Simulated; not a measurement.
# Run report: TiO₂, geometry relaxation (part 2 of 2)

Continued. System: TiO₂ (P1, 6 atoms in the cell). Method: DFT, PBEsol, plane waves, PAW, no spin polarisation; cutoff 420 eV, 6×6×2 k-mesh, Fermi–Dirac smearing of 0.05 eV. The structure was built on a prototype by a generator.

Geometry of the input (Å; fractional positions):
```
2.9352  -0.0333  -0.0096
-1.4964  2.5982  -0.0097
-0.0320  -0.0558  9.9024
Ti 0.3365  0.6632  0.6258
Ti 0.6740  0.3394  0.1245
O  0.6742  0.3424  0.7181
O  0.3215  0.6456  0.2232
O  0.0216  0.0193  0.0286
O  0.0229  -0.0068  0.5246
```

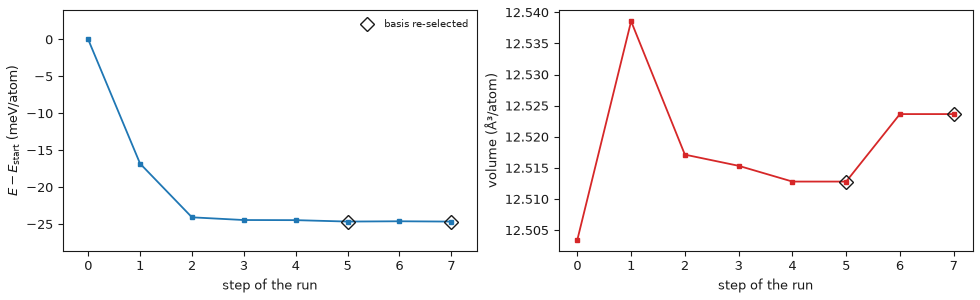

Progress of the relaxation, step by step (the first geometry is step 0 here and step 1 in the log).

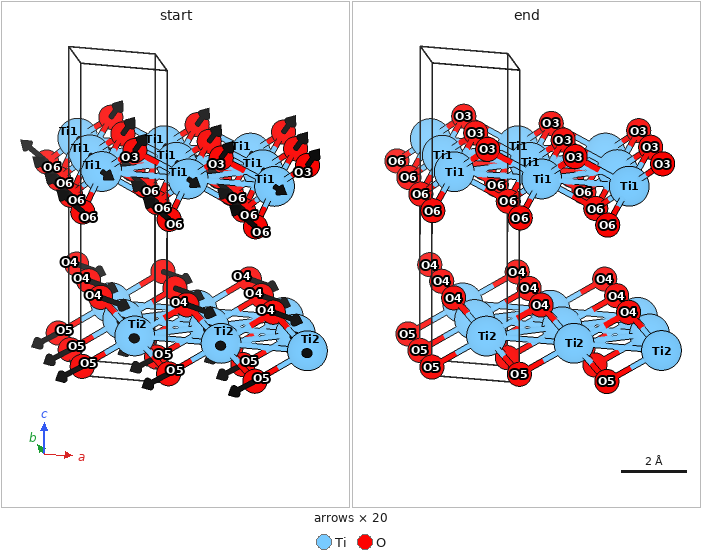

Before (left) and after (right) the relaxation, at one scale (ball-and-stick view of the cell of the calculation, repeated 3 × 3 × 1, seen at an oblique angle). The black arrows give the displacements (without the part carried along by the change of the cell), magnified 20 times. After 5 geometry steps the energy has fallen by 24.6 meV per atom. Largest force component: 1.2 eV/Å at the start, 0.00033 eV/Å at the end. The pressure goes from 1.01 to 0.01 GPa. 1 further SCF at an unchanged geometry re-selected the plane-wave basis for the new cell. The largest move relative to the cell is that of O4, 0.067 Å. By element the largest moves are O 0.067 Å, Ti 0.027 Å. Cell: a 2.935 → 2.959 Å (+0.8 %), b 2.998 → 2.959 Å (−1.3 %), c 9.903 → 9.908 Å (+0.1 %), α 90.4° → 90.2°, β 90.4° → 90.3°, γ 120.6° → 120.0°. Volume +0.2 %. Among the contacts that change: Ti2–O4 2.050 → 1.960 Å, Ti2–O5 1.893 → 1.959 Å, Ti1–O6 2.013 → 1.959 Å, Ti1–O3 1.916 → 1.960 Å. Among the angles that change: Ti1–O6–Ti1 94.5° → 98.1°, Ti1–O3–Ti1 100.6° → 98.1°, Ti1–O6–Ti1 95.9° → 98.1°. The space group stays P1 (No. 1). The energy change given includes the shifts at the re-selections in mid-walk, which come without any move. A last SCF at the same geometry on a re-selected plane-wave basis shifts the energy by next to nothing (0.0 meV per atom). (Atoms are counted from 1 in the order of the input.)

```
basis re-selected at this cell: Δ(F+E_penalty+E_count) = -2.484e-4 eV, ΔP = +0.001 GPa vs the last step (what re-selecting the basis moved, of the pressure what is left beyond the Pulay correction that the steps carried, after the strain that the cell walked since its last selection, with what the two solves' SCF thresholds leave and, on support functions, any second-order correction that the steps lacked; it is no measure of the basis error at this ecutwfc). This SCF's stress stands 3.85e-2 GPa from its target on what of the cell is left free (relax.cell.stress_tol is 5.00e-2 GPa) and its largest allowed force component is 3.28e-4 eV/Å (relax.f_tol is 1.00e-2 eV/Å): within both
SCF converged after 6 iterations
Free energy (F): -7198.836298 eV
Harris-Foulkes:  -7198.836298 eV  (|F-HF|=1.73e-11)
Internal energy: -7198.836298 eV  (E = F + TS)
E sigma→0 (E₀):  -7198.836298 eV
Fermi energy:    6.895835 eV
--- Per-component energies (eV) ---
  E_band       = -532.733574
  E_kinetic    = 1244.693924
  E_local      = -4588.708634  (includes V_loc(G=0)·N_el)
  E_nonlocal   = 200.622067
  E_hartree    = 1852.804236
  E_xc         = -487.115297
  E_vxc        = -619.949051  (∫ρ·V_xc dr)
  E_paw        = -2648.697281  (= ΣΔE_a)
  E_vpaw       = -475.010509  (= ΣTr[D̂ρ^β])
  E_aug_tail   = 0.010223  (compensation charges beyond the density's cutoff)
  E_ewald      = -2772.865456
  E_core_change = 0.419920  (= ΣΔE_core)
  E_smearing   = -0.000000  (= −TS)
  E_closure    = 0.000000  (closes the sum)
  Σ components = -7198.836298   (vs F -7198.836298, Δ=0.00e0)
--- Forces (eV/Å), atoms counted from 1 ---
  atom   1  Ti    -0.00013314    -0.00008153    -0.00019825
  atom   2  Ti    -0.00002399     0.00016417     0.00010465
  atom   3  O     -0.00015660    -0.00026791    -0.00008728
  atom   4  O      0.00004048    -0.00005802     0.00028129
  atom   5  O      0.00032844     0.00031078     0.00002299
  atom   6  O     -0.00005519    -0.00006748    -0.00011704
  max |Σ_I F_I| component: 6.38e-6 eV/Å
--- Stress (GPa, compression-positive) ---
        0.003003       0.004108       0.008619
        0.004108      -0.001823       0.012784
        0.008619       0.012784       0.031646
  P = ⅓ Tr σ = 0.0109 GPa (0.109 kbar)
--- Band table (eV; the first three rows and the last of 40) ---
  k-point 0: bands = ["-50.4727", "-50.4725", "-26.8695", "-26.8686", "-26.5672", "-26.5671", "-26.5669", "-26.5669", "-12.0064", "-11.9439", "-10.1309", "-10.0362", "1.3973", "1.7304", "1.7310", "1.7399", "1.7399", "1.9605", "4.3299", "5.2290", "5.2919", "5.2929", "5.3155", "5.3160", "8.2432", "8.2436", "8.2471", "8.2473", "10.0426", "10.0561"]
  k-point 1: bands = ["-50.4727", "-50.4725", "-26.8692", "-26.8689", "-26.5672", "-26.5671", "-26.5669", "-26.5669", "-11.9761", "-11.9755", "-10.0834", "-10.0825", "1.6435", "1.6468", "1.7346", "1.7350", "1.7355", "1.7357", "4.8019", "4.8061", "5.3026", "5.3030", "5.3047", "5.3048", "8.2449", "8.2452", "8.2454", "8.2456", "10.0530", "10.0534"]
  k-point 2: bands = ["-50.4518", "-50.4515", "-26.8332", "-26.8324", "-26.7401", "-26.7398", "-26.5995", "-26.5993", "-11.6362", "-11.5775", "-10.3096", "-10.2335", "1.5036", "1.6778", "1.8319", "2.0079", "2.0238", "2.2877", "4.0547", "4.1401", "4.7689", "4.8051", "5.0158", "5.5161", "8.5012", "8.5503", "8.8019", "8.8072", "9.9178", "9.9425"]
  k-point 39: bands = ["-50.3883", "-50.3881", "-27.2350", "-27.2347", "-26.7154", "-26.7151", "-26.6955", "-26.6952", "-11.0522", "-11.0520", "-10.1929", "-10.1926", "0.8186", "0.8189", "2.6041", "2.6044", "2.8412", "2.8413", "3.7014", "3.7020", "4.2659", "4.2664", "4.7961", "4.7967", "8.4964", "8.4970", "9.3529", "9.3531", "9.4331", "9.4333"]
--- Relaxed structure (6 steps of the walk, 6 accepted, 2 SCFs on fresh bases) ---
  F+E_penalty+E_count = -7198.83629775 eV   max|allowed force component| = 3.284e-4 eV/Å   (the final SCF, on the basis selected at the relaxed cell)
  cell:  # Å, volume = 75.1419 Å³
    - [2.9591990088594557, -9.149112144249826e-5, -0.006761658828668679]
    - [-1.4796726153208681, 2.562870502188299, -0.0048551046840760856]
    - [-0.023133948700122794, -0.031788172892142974, 9.908228251785578]
  atoms:
    - { symbol: Ti, position: [0.3446788972278265, 0.6692508065297298, 0.6242954961991369] }
    - { symbol: Ti, position: [0.6722887992961856, 0.3318757948042258, 0.12391519714531289] }
    - { symbol: O, position: [0.680619197918948, 0.33825311759058757, 0.7212019200082531] }
    - { symbol: O, position: [0.3416361946376357, 0.6676178459284762, 0.22082183826291618] }
    - { symbol: O, position: [0.00290670060600049, -0.0038505208396995153, 0.02713012276122272] }
    - { symbol: O, position: [0.008577395613403567, 0.0001311131866798109, 0.527508697023158] }
```

**File v_z.tsv**
```
# z_ang	v_es[eV]	v_tot[eV]
# format = dft-planar-average/11
# xc	pbesol
# density_cutoff_ev	1680
# datasets	Ti=:simpson_from_first_knot:soft:shift=-797321	O=:simpson_from_first_knot:soft:shift=-234619
# lattice	2.959199009	-0.000091491	-0.006761659
# lattice	-1.479672615	2.562870502	-0.004855105
# lattice	-0.023133949	-0.031788173	9.908228252
# sites	6
# site	22	0.015258940	1.695326402	6.180082389
# site	22	1.495502175	0.846554139	1.221622978
# site	8	1.496899533	0.843910975	7.139588870
# site	8	0.018005163	1.703967305	2.182401795
# site	8	0.013671389	-0.010731069	0.268810489
# site	8	0.012984857	-0.016433296	5.226617941
0.000000	3.617027e0	-7.707030e0
0.137615	1.154426e0	-1.089428e1
0.275231	-8.974414e-1	-1.350716e1
0.412846	-2.669782e0	-1.574491e1
0.550461	-4.030294e0	-1.750451e1
0.688077	-4.898489e0	-1.864566e1
0.825692	-5.134045e0	-1.898490e1
0.963308	-5.214385e0	-1.905644e1
1.100923	-5.734777e0	-1.953894e1
1.238538	-5.992901e0	-1.978297e1
1.376154	-5.646996e0	-1.945356e1
1.513769	-5.157055e0	-1.900003e1
1.651384	-5.115179e0	-1.895346e1
1.789000	-4.780585e0	-1.849145e1
1.926615	-3.833861e0	-1.724727e1
2.064230	-2.403342e0	-1.540817e1
2.201846	-5.945962e-1	-1.312446e1
2.339461	1.506102e0	-1.044551e1
2.477077	4.021898e0	-7.174753e0
2.614692	6.742246e0	-3.477085e0
2.752307	9.510464e0	4.383850e-1
2.889923	1.165737e1	3.796452e0
3.027538	1.258296e1	5.850324e0
3.165153	1.305953e1	7.354991e0
3.302769	1.336576e1	8.507613e0
3.440384	1.353008e1	9.292909e0
3.577999	1.361650e1	9.849343e0
3.715615	1.363683e1	9.972717e0
3.853230	1.360828e1	9.692900e0
3.990846	1.351021e1	9.218158e0
4.128461	1.333369e1	8.418016e0
4.266076	1.300158e1	7.176095e0
4.403692	1.250395e1	5.643763e0
4.541307	1.145820e1	3.451128e0
4.678922	9.176142e0	-4.144905e-2
4.816538	6.398239e0	-3.951318e0
4.954153	3.688838e0	-7.612458e0
5.091768	1.215948e0	-1.081547e1
5.229384	-8.455583e-1	-1.344154e1
5.366999	-2.625635e0	-1.568876e1
5.504615	-3.999662e0	-1.746423e1
5.642230	-4.882213e0	-1.862410e1
5.779845	-5.134748e0	-1.898462e1
5.917461	-5.205335e0	-1.904826e1
6.055076	-5.720580e0	-1.952553e1
6.192691	-5.994299e0	-1.978431e1
6.330307	-5.662795e0	-1.946846e1
6.467922	-5.164511e0	-1.900670e1
6.605538	-5.115903e0	-1.895551e1
6.743153	-4.799414e0	-1.851612e1
6.880768	-3.866359e0	-1.728971e1
7.018384	-2.449084e0	-1.546604e1
7.155999	-6.475464e-1	-1.319138e1
7.293614	1.442609e0	-1.052688e1
7.431230	3.948891e0	-7.271267e0
7.568845	6.666159e0	-3.582575e0
7.706460	9.437570e0	3.326919e-1
7.844076	1.161565e1	3.722169e0
7.981691	1.256750e1	5.805358e0
8.119307	1.304754e1	7.316777e0
8.256922	1.335977e1	8.477496e0
8.394537	1.352518e1	9.266254e0
8.532153	1.361406e1	9.825903e0
8.669768	1.363360e1	9.949541e0
8.807383	1.360578e1	9.670203e0
8.944999	1.350522e1	9.190397e0
9.082614	1.332739e1	8.387522e0
9.220229	1.298928e1	7.137391e0
9.357845	1.248742e1	5.597280e0
9.495460	1.141213e1	3.372345e0
9.633076	9.102190e0	-1.479364e-1
9.770691	6.323021e0	-4.055244e0
```

**Trajectory as extended XYZ (Å, eV, eV/Å), 8 frames, from step=1 to step=8**
```
6
Lattice="2.9352 -0.0333 -0.0096 -1.4964 2.5982 -0.0097 -0.0320 -0.0558 9.9024" Properties=species:S:1:pos:R:3:forces:R:3 step=1 energy=-7198.68840 pressure_GPa=1.01
Ti   -0.0249    1.6771    6.1875    0.0279   0.0623  -1.1658
Ti    1.4663    0.8525    1.2231    0.0367   0.0845   0.4068
O     1.4436    0.8272    7.1012    0.5014  -0.2186   0.6819
O    -0.0295    1.6543    2.2012    0.4676   0.8579  -0.1163
O     0.0335    0.0479    0.2828   -0.5056  -0.9437  -0.2951
O     0.0604   -0.0477    5.1948   -0.5279   0.1576   0.4884
6
Lattice="2.9347 0.0049 -0.0020 -1.4625 2.5851 -0.0070 -0.0067 -0.0313 9.9069" Properties=species:S:1:pos:R:3:forces:R:3 step=2 energy=-7198.78922 pressure_GPa=0.19
Ti    0.0195    1.7010    6.1935    0.0502   0.0336  -0.5169
Ti    1.4757    0.8716    1.2206    0.0032   0.0109   0.1207
O     1.5051    0.8605    7.1340    0.0717  -0.1232   0.2837
O    -0.0152    1.6882    2.1823    0.4407   0.4423   0.0008
O     0.0388    0.0171    0.2702   -0.4420  -0.4543  -0.1217
O     0.0495   -0.0198    5.2211   -0.1237   0.0908   0.2336
6
Lattice="2.9532 -0.0003 0.0063 -1.4768 2.5678 -0.0061 0.0213 -0.0112 9.9046" Properties=species:S:1:pos:R:3:forces:R:3 step=3 energy=-7198.83284 pressure_GPa=0.20
Ti    0.0290    1.7057    6.1854    0.0527   0.0202   0.0136
Ti    1.4929    0.8583    1.2262    0.0066  -0.0256  -0.0451
O     1.5288    0.8655    7.1501   -0.0454  -0.0702   0.0070
O     0.0151    1.6983    2.1790    0.0419   0.0576   0.0620
O     0.0254   -0.0104    0.2652   -0.0476  -0.0315  -0.0157
O     0.0544    0.0007    5.2293   -0.0081   0.0494  -0.0212
6
Lattice="2.9584 -0.0013 -0.0087 -1.4803 2.5643 -0.0062 -0.0297 -0.0408 9.9011" Properties=species:S:1:pos:R:3:forces:R:3 step=4 energy=-7198.83504 pressure_GPa=-0.10
Ti    0.0122    1.6933    6.1773    0.0021   0.0003   0.0003
Ti    1.4911    0.8425    1.2158    0.0009  -0.0014  -0.0003
O     1.4954    0.8421    7.1371   -0.0008  -0.0018  -0.0130
O     0.0149    1.7008    2.1773    0.0006   0.0020  -0.0129
O     0.0099   -0.0162    0.2641   -0.0010   0.0000   0.0137
O     0.0113   -0.0197    5.2248   -0.0017   0.0008   0.0114
6
Lattice="2.9583 -0.0012 -0.0084 -1.4801 2.5639 -0.0062 -0.0289 -0.0401 9.9010" Properties=species:S:1:pos:R:3:forces:R:3 step=5 energy=-7198.83513 pressure_GPa=0.01
Ti    0.0123    1.6920    6.1753   -0.0001  -0.0004   0.0000
Ti    1.4927    0.8437    1.2179    0.0002   0.0000   0.0006
O     1.4942    0.8404    7.1348   -0.0001  -0.0001  -0.0005
O     0.0161    1.7026    2.1789    0.0001   0.0003   0.0002
O     0.0111   -0.0141    0.2666    0.0000   0.0002  -0.0001
O     0.0102   -0.0210    5.2232   -0.0002   0.0000  -0.0001
6
Lattice="2.9583 -0.0012 -0.0084 -1.4801 2.5639 -0.0062 -0.0289 -0.0401 9.9010" Properties=species:S:1:pos:R:3:forces:R:3 step=6 energy=-7198.83628 pressure_GPa=0.03
Ti    0.0123    1.6920    6.1753   -0.0001  -0.0004   0.0000
Ti    1.4927    0.8437    1.2179    0.0003   0.0000   0.0006
O     1.4942    0.8404    7.1348    0.0000  -0.0001  -0.0005
O     0.0161    1.7026    2.1789   -0.0001   0.0001   0.0002
O     0.0111   -0.0141    0.2666    0.0002   0.0004  -0.0001
O     0.0102   -0.0210    5.2232   -0.0003   0.0000  -0.0002
6
Lattice="2.9592 -0.0001 -0.0068 -1.4797 2.5629 -0.0049 -0.0231 -0.0318 9.9082" Properties=species:S:1:pos:R:3:forces:R:3 step=7 energy=-7198.83605 pressure_GPa=0.01
Ti    0.0153    1.6953    6.1801   -0.0001  -0.0001  -0.0002
Ti    1.4955    0.8466    1.2216    0.0000   0.0002   0.0001
O     1.4969    0.8439    7.1396   -0.0001  -0.0002   0.0000
O     0.0180    1.7040    2.1824    0.0001   0.0000   0.0003
O     0.0137   -0.0107    0.2688    0.0003   0.0003   0.0000
O     0.0130   -0.0164    5.2266   -0.0001  -0.0001  -0.0002
6
Lattice="2.9592 -0.0001 -0.0068 -1.4797 2.5629 -0.0049 -0.0231 -0.0318 9.9082" Properties=species:S:1:pos:R:3:forces:R:3 step=8 energy=-7198.83630 pressure_GPa=0.01
Ti    0.0153    1.6953    6.1801   -0.0001  -0.0001  -0.0002
Ti    1.4955    0.8466    1.2216    0.0000   0.0002   0.0001
O     1.4969    0.8439    7.1396   -0.0002  -0.0003  -0.0001
O     0.0180    1.7040    2.1824    0.0000  -0.0001   0.0003
O     0.0137   -0.0107    0.2688    0.0003   0.0003   0.0000
O     0.0130   -0.0164    5.2266   -0.0001  -0.0001  -0.0001
```

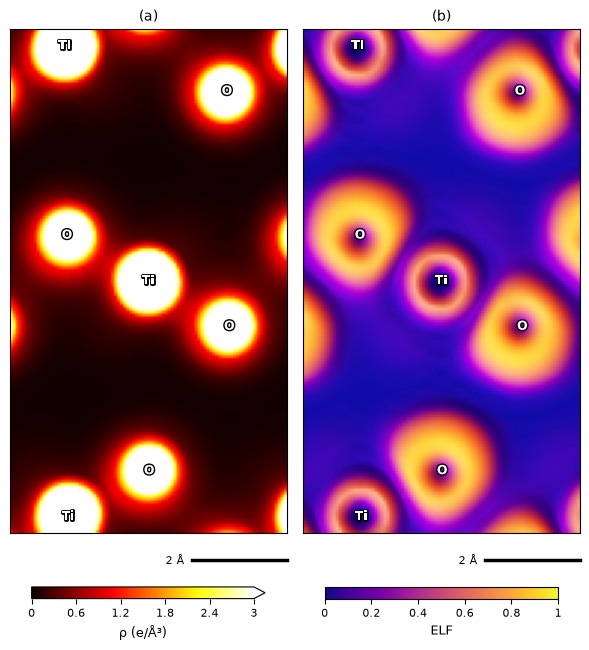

(a) valence pseudo-density; (b) ELF on the (010) plane of the conventional cell. Ti–O (1.96 Å): ρ at the midpoint is about 0.72 e/Å³; the ELF is about 0.20 at the midpoint. Away from the nuclei the density in this plane falls to 0.006 e/Å³ at its lowest. The strong features right at Ti lie inside the PAW spheres (semicore, d or f shells) and say nothing about bonding. In a PAW calculation such maps are meaningful between the atoms, not at the nuclei.

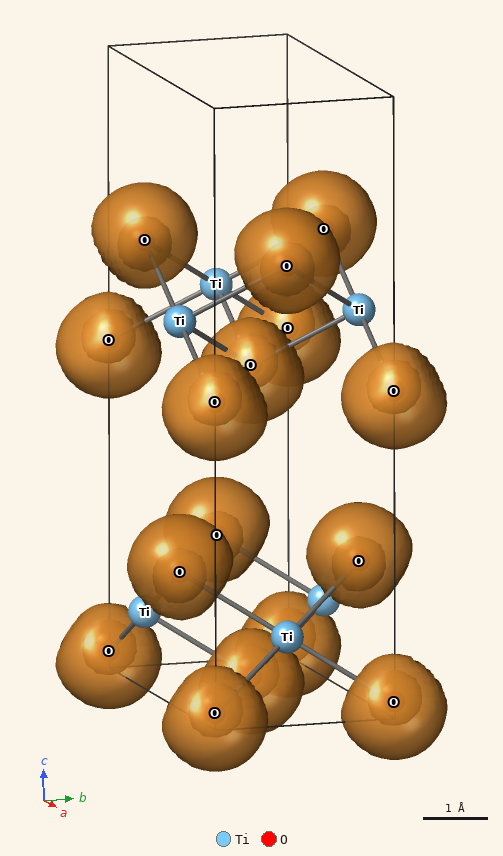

Isosurface of the ELF at 0.75 (orange), seen slightly off an axis. Only the valence region is drawn (cores and ρ < 0.01 e/Å³ removed). Sticks mark near contacts. The outline is the cell set on symmetry axes. Profiles from the grid: Ti–O (1.96 Å): the ELF is about 0.20 at the midpoint.

**Summary**

| quantity | value |
| --- | --- |
| outcome | converged |
| space group (tolerance 0.01 Å) | P1 (1) |
| electrons treated | 48 |
| free energy | −7198.8363 eV |
| Fermi energy | 6.896 eV |
| gap on the k-point mesh | 2.73 eV |
| pressure | 0.01 GPa |
| final volume | 75.14 Å³ |
| largest force (length of the vector) at the end | under 0.001 eV/Å |
| final cell | a = 2.959 Å, b = 2.959 Å, c = 9.908 Å, α = 90.19°, β = 90.26°, γ = 120.00° |
| wall time | 37 s (CPU time 72 s) |
| peak memory | 0.45 GiB |

Hardware: 2 threads of Intel Xeon Platinum 8488C (Sapphire Rapids). The host was shared with other jobs. The program was a development build.
